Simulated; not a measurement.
Geometry relaxation of C (part 2 of 2)

Continued. System: C (Fd-3m, 2 atoms in the cell). Method: DFT, PBEsol, PAW with the program's default frozen-core files, scalar-relativistic, no spin polarisation; cutoff 420 eV, 16×16×16 k-mesh, Fermi–Dirac smearing of 0.02 eV. The structure was built on a prototype by a generator; it need not be a known phase. It belongs to a series of runs on one base structure; here: bulk cell relaxed.

### The program's output, continued
```
SCF iter   1: F=—  HF=-493.335915 eV  |F-HF|=—  |Δ(HF+E_count)|=         —  Δρ=9.26e-5  dr2=8.19e-7  ethr=1.04e-8  ⟨swp⟩=1.0  Hψ=8181  notcnv=0
preconditioner: auto → none  [insulator: Δε(μ)=4.035 eV  Ē_g=19.739 eV  σ=0.020 eV  W_gap=1.00  n_scr=0 (ndim 8)  ℏωp=31.4 eV  f_vac=0.000  D(μ)=0.00/eV (n_scr^D=0)  ε∞_Penn≈3.5]
SCF iter   2: F=—  HF=-493.335916 eV  |F-HF|=—  |Δ(HF+E_count)|=   2.43e-7  Δρ=3.69e-5  dr2=1.35e-7  ethr=1.02e-8  ⟨swp⟩=1.5  Hψ=1357  notcnv=0
iter 3 did not close the SCF: its close was put off for the readings that it lacked (scf_convergence_deferred on its scf_iter line)
SCF iter   3: F=-493.335916 eV  HF=-493.335916 eV  |F-HF|=3.32e-10  |Δ(HF+E_count)|=   4.30e-8  Δρ=2.58e-6  dr2=3.07e-10  ethr=1.69e-9  ⟨swp⟩=2.2  Hψ=1747  notcnv=0
iter 4 did not close the SCF: its close was put off for the readings that it lacked (scf_convergence_deferred on its scf_iter line)
SCF iter   4: F=-493.335916 eV  HF=-493.335916 eV  |F-HF|=6.25e-13  |Δ(HF+E_count)|=  3.41e-10  Δρ=1.69e-7  dr2=2.30e-12  ethr=3.84e-12  ⟨swp⟩=2.1  Hψ=1745  notcnv=0
iter 5 did not close the SCF: its close was put off for the readings that it lacked (scf_convergence_deferred on its scf_iter line)
SCF iter   5: F=-493.335916 eV  HF=-493.335916 eV  |F-HF|=0.00e0  |Δ(HF+E_count)|=  3.98e-13  Δρ=1.38e-8  dr2=6.23e-15  ethr=1.00e-12  ⟨swp⟩=1.0  Hψ=1160  notcnv=0
iter 6 did not close the SCF: its close was put off for the readings that it lacked (scf_convergence_deferred on its scf_iter line)
SCF iter   6: F=-493.335916 eV  HF=-493.335916 eV  |F-HF|=1.14e-13  |Δ(HF+E_count)|=    0.00e0  Δρ=1.08e-9  dr2=5.73e-17  ethr=1.00e-12  ⟨swp⟩=1.0  Hψ=1160  notcnv=0
SCF iter   7: F=-493.335916 eV  HF=-493.335916 eV  |F-HF|=2.27e-13  |Δ(HF+E_count)|=  3.41e-13  Δρ=2.96e-10  dr2=2.19e-18  ethr=1.00e-12  ⟨swp⟩=1.0  Hψ=2900  notcnv=0
SCF 6 converged in 7 iterations: F = -493.335916 eV  dr2 = 2.19e-18
relax step   6: F+E_penalty+E_count = -493.33591559 eV  Δ(F+E_penalty+E_count) = -2.747e-5 eV  max|allowed force component| = 2.174e-16 eV/Å  Δτ_max = 0.0000 Å  P = -0.001 GPa  Ω = 11.221 Å³  energy of the carried Pulay correction = +2.548e-5 eV  (7 SCF iters, accepted)
iter 1 solved again at ethr=1.86e-8 eV; its pass at ethr=3.10e-3 eV (dr2=1.49e-6 eV) is discarded
SCF iter   1: F=—  HF=-493.335915 eV  |F-HF|=—  |Δ(HF+E_count)|=         —  Δρ=4.45e-8  dr2=5.47e-14  ethr=1.86e-8  ⟨swp⟩=3.3  Hψ=11112  notcnv=0
eigensolver tolerance schedule: the retry pair's looser diagonalisation over-reported the residual by 27172587.72 of it (diagonalisation noise at an unbounded share of the residual, at the tolerance the schedule requests for it); recorded, not acted on — ethr = c·dr2/N_el stays at c = 1.0e-1
iter 2 did not close the SCF: its close was put off for the readings that it lacked (scf_convergence_deferred on its scf_iter line)
SCF iter   2: F=-493.335916 eV  HF=-493.335916 eV  |F-HF|=1.14e-13  |Δ(HF+E_count)|=   5.03e-7  Δρ=2.19e-8  dr2=1.40e-14  ethr=1.00e-12  ⟨swp⟩=2.4  Hψ=1785  notcnv=0
iter 3 did not close the SCF: its close was put off for the readings that it lacked (scf_convergence_deferred on its scf_iter line)
SCF iter   3: F=-493.335916 eV  HF=-493.335916 eV  |F-HF|=1.14e-13  |Δ(HF+E_count)|=    0.00e0  Δρ=1.47e-8  dr2=6.17e-15  ethr=1.00e-12  ⟨swp⟩=1.0  Hψ=1160  notcnv=0
iter 4 did not close the SCF: its close was put off for the readings that it lacked (scf_convergence_deferred on its scf_iter line)
SCF iter   4: F=-493.335916 eV  HF=-493.335916 eV  |F-HF|=1.71e-13  |Δ(HF+E_count)|=    0.00e0  Δρ=8.51e-9  dr2=2.02e-15  ethr=1.00e-12  ⟨swp⟩=1.0  Hψ=1160  notcnv=0
iter 5 did not close the SCF: its close was put off for the readings that it lacked (scf_convergence_deferred on its scf_iter line)
SCF iter   5: F=-493.335916 eV  HF=-493.335916 eV  |F-HF|=2.27e-13  |Δ(HF+E_count)|=  1.14e-13  Δρ=6.44e-9  dr2=1.15e-15  ethr=1.00e-12  ⟨swp⟩=1.0  Hψ=1160  notcnv=0
SCF iter   6: F=-493.335916 eV  HF=-493.335916 eV  |F-HF|=0.00e0  |Δ(HF+E_count)|=  2.27e-13  Δρ=4.26e-9  dr2=5.02e-16  ethr=1.00e-12  ⟨swp⟩=1.4  Hψ=3037  notcnv=0
SCF 7 converged in 6 iterations: F = -493.335916 eV  dr2 = 5.02e-16
relax step   7: F+E_penalty+E_count = -493.33591559 eV  Δ(F+E_penalty+E_count) = -1.137e-13 eV  max|allowed force component| = 2.220e-16 eV/Å  Δτ_max = 0.0000 Å  P = -0.003 GPa  Ω = 11.221 Å³  stress off target by 2.51e-3 GPa  SCF on the basis re-selected at this cell (its energy is not comparable with the rows above)  (6 SCF iters)
```

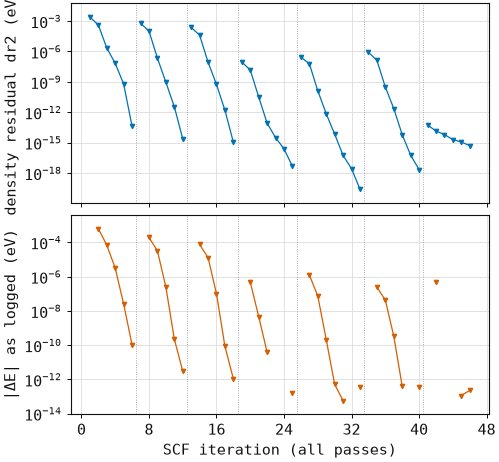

Convergence of the self-consistent field: density residual dr2 and size of the energy change against the SCF iteration. The dotted lines part the SCF passes of the relaxation: geometry steps, rejected trials and re-solves on a re-selected basis. The 7 passes take 6 to 8 iterations each, 46 in all.

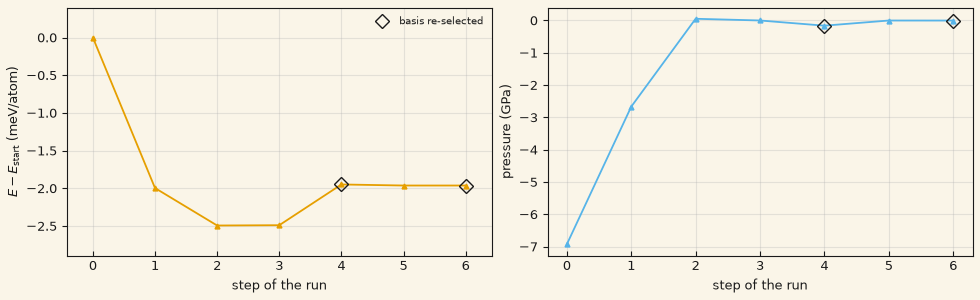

Progress of the relaxation, step by step (the first geometry is step 0 here and step 1 in the log).

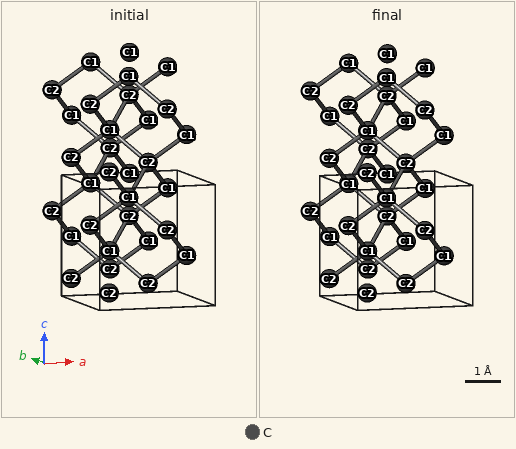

Before (left) and after (right) the relaxation, at one scale (ball-and-stick view of the cell 4 times as large as that of the calculation, set on its symmetry axes, repeated 1 × 2 × 2, seen slightly off an axis). The atoms keep their places relative to the cell (all moves are under 0.005 Å). The volume changes by −1.6 %, with a = b = c 3.573 → 3.554 Å (−0.5 %). Among the contacts that change: C1–C2 1.547 → 1.539 Å. The space group stays Fd-3m (No. 227). Over 4 geometry steps the energy falls by 2.0 meV per atom. All forces vanish by symmetry, so only the cell relaxes. The pressure goes from −6.93 to 0.00 GPa. The energy change given includes the shifts at the re-selections in mid-walk, which come without any move. A last SCF at the same geometry on a re-selected plane-wave basis shifts the energy by next to nothing (0.0 meV per atom). (Atoms are counted from 1 in the order of the input.)

```
basis re-selected at this cell: Δ(F+E_penalty+E_count) = -1.137e-13 eV, ΔP = -0.001 GPa vs the last step (what re-selecting the basis moved, of the pressure what is left beyond the Pulay correction that the steps carried, after the strain that the cell walked since its last selection, with what the two solves' SCF thresholds leave and, on support functions, any second-order correction that the steps lacked; it is no measure of the basis error at this ecutwfc). This SCF's stress stands 2.51e-3 GPa from its target on what of the cell is left free (relax.cell.stress_tol is 5.00e-2 GPa) and its largest allowed force component is 2.22e-16 eV/Å (relax.f_tol is 5.00e-3 eV/Å): within both
SCF converged after 6 iterations
Free energy (F): -493.335916 eV
Harris-Foulkes:  -493.335916 eV  (|F-HF|=0.00e0)
Internal energy: -493.335916 eV  (E = F + TS)
E sigma→0 (E₀):  -493.335916 eV
Fermi energy:    15.497190 eV
--- Per-component energies (eV) ---
  E_band       = 35.319441
  E_kinetic    = 184.675160
  E_local      = -120.849621  (includes V_loc(G=0)·N_el)
  E_nonlocal   = 53.509769
  E_hartree    = 26.158044
  E_xc         = -96.918896
  E_vxc        = -120.694351  (∫ρ·V_xc dr)
  E_paw        = -190.725363  (= ΣΔE_a)
  E_vpaw       = -13.637621  (= ΣTr[D̂ρ^β])
  E_aug_tail   = 0.000017  (compensation charges beyond the density's cutoff)
  E_ewald      = -349.227227
  E_core_change = 0.042201  (= ΣΔE_core)
  E_smearing   = -0.000000  (= −TS)
  E_closure    = -0.000000  (closes the sum)
  Σ components = -493.335916   (vs F -493.335916, Δ=0.00e0)
--- Forces (eV/Å), atoms counted from 1 ---
  atom   1  C     -0.00000000    -0.00000000    -0.00000000
  atom   2  C      0.00000000     0.00000000     0.00000000
  max |Σ_I F_I| component: 3.24e-17 eV/Å
--- Stress (GPa, compression-positive) ---
       -0.002506       0.000000       0.000000
        0.000000      -0.002506      -0.000000
        0.000000      -0.000000      -0.002506
  P = ⅓ Tr σ = -0.0025 GPa (-0.025 kbar)
--- Relaxed structure (5 steps of the walk, 5 accepted, 2 SCFs on fresh bases) ---
  F+E_penalty+E_count = -493.33591559 eV   max|allowed force component| = 2.220e-16 eV/Å   (the final SCF, on the basis selected at the relaxed cell)
  cell:  # Å, volume = 11.2208 Å³
    - [4.9669928661780555e-34, 1.7769057191572157, 1.7769057191572157]
    - [1.7769057191572157, 1.2339358628363803e-33, 1.7769057191572157]
    - [1.7769057191572157, 1.7769057191572157, 1.291358349586976e-33]
  atoms:
    - { symbol: C, position: [-0.125, -0.125, -0.125] }
    - { symbol: C, position: [0.125, 0.125, 0.125] }
```

### Trajectory as extended XYZ (Å, eV, eV/Å), 7 frames, from step=1 to step=7
```
2
Lattice="0.0000 1.7863 1.7863 1.7863 0.0000 1.7863 1.7863 1.7863 0.0000" Properties=species:S:1:pos:R:3:forces:R:3 step=1 energy=-493.33199 pressure_GPa=-6.93
C    -0.4466   -0.4466   -0.4466    0.0000   0.0000   0.0000
C     0.4466    0.4466    0.4466    0.0000   0.0000   0.0000
2
Lattice="0.0000 1.7806 1.7806 1.7806 0.0000 1.7806 1.7806 1.7806 0.0000" Properties=species:S:1:pos:R:3:forces:R:3 step=2 energy=-493.33598 pressure_GPa=-2.67
C    -0.4451   -0.4451   -0.4451    0.0000   0.0000   0.0000
C     0.4451    0.4451    0.4451    0.0000   0.0000   0.0000
2
Lattice="0.0000 1.7770 1.7770 1.7770 0.0000 1.7770 1.7770 1.7770 0.0000" Properties=species:S:1:pos:R:3:forces:R:3 step=3 energy=-493.33698 pressure_GPa=0.05
C    -0.4443   -0.4443   -0.4443    0.0000   0.0000   0.0000
C     0.4443    0.4443    0.4443    0.0000   0.0000   0.0000
2
Lattice="0.0000 1.7771 1.7771 1.7771 0.0000 1.7771 1.7771 1.7771 0.0000" Properties=species:S:1:pos:R:3:forces:R:3 step=4 energy=-493.33697 pressure_GPa=-0.00
C    -0.4443   -0.4443   -0.4443    0.0000   0.0000   0.0000
C     0.4443    0.4443    0.4443    0.0000   0.0000   0.0000
2
Lattice="0.0000 1.7771 1.7771 1.7771 0.0000 1.7771 1.7771 1.7771 0.0000" Properties=species:S:1:pos:R:3:forces:R:3 step=5 energy=-493.33589 pressure_GPa=-0.16
C    -0.4443   -0.4443   -0.4443    0.0000   0.0000   0.0000
C     0.4443    0.4443    0.4443    0.0000   0.0000   0.0000
2
Lattice="0.0000 1.7769 1.7769 1.7769 0.0000 1.7769 1.7769 1.7769 0.0000" Properties=species:S:1:pos:R:3:forces:R:3 step=6 energy=-493.33592 pressure_GPa=-0.00
C    -0.4442   -0.4442   -0.4442    0.0000   0.0000   0.0000
C     0.4442    0.4442    0.4442    0.0000   0.0000   0.0000
2
Lattice="0.0000 1.7769 1.7769 1.7769 0.0000 1.7769 1.7769 1.7769 0.0000" Properties=species:S:1:pos:R:3:forces:R:3 step=7 energy=-493.33592 pressure_GPa=-0.00
C    -0.4442   -0.4442   -0.4442    0.0000   0.0000   0.0000
C     0.4442    0.4442    0.4442    0.0000   0.0000   0.0000
```

The run was set up as follows.

### Input file
```yaml
crystal:
  lattice:
    - [0.0, 1.7863159877, 1.7863159877]
    - [1.7863159877, 0.0, 1.7863159877]
    - [1.7863159877, 1.7863159877, 0.0]
  atoms:
    - { symbol: C, position: [-0.125, -0.125, -0.125] }
    - { symbol: C, position: [0.125, 0.125, 0.125] }
kpoints:
  mp_grid: { grid: [16, 16, 16] }
scf:
  occupations: { method: fermi_dirac, width: 0.02 }
hamiltonian:
  xc: pbesol
  pseudopotentials: { kind: paw }
output:
  forces: true
  stress: true
relax:
  f_tol: 0.005
  max_steps: 40
  cell: {}
```

Launched with:
```bash
dft run input.yaml --threads 2 --pin off --max-ram 4096MiB --backend cpu --events-out ev --progress --plain --runs-dir out
```

### Key numbers

| quantity | value |
| --- | --- |
| outcome | converged |
| space group (tolerance 0.01 Å) | Fd-3m (227) |
| electrons treated | 8 |
| free energy | −493.3359 eV |
| Fermi energy | 15.497 eV |
| pressure | 0.00 GPa |
| final volume | 11.22 Å³ |
| largest force (length of the vector) at the end | under 0.001 eV/Å |
| final cell | a = 2.513 Å, b = 2.513 Å, c = 2.513 Å, α = 60.00°, β = 60.00°, γ = 60.00° |
| hardware | 2 threads of Arm Neoverse N1, 24 GiB of memory available, shared host |
| wall time | 5.7 s (CPU time 10 s) |
| peak memory | 0.27 GiB |
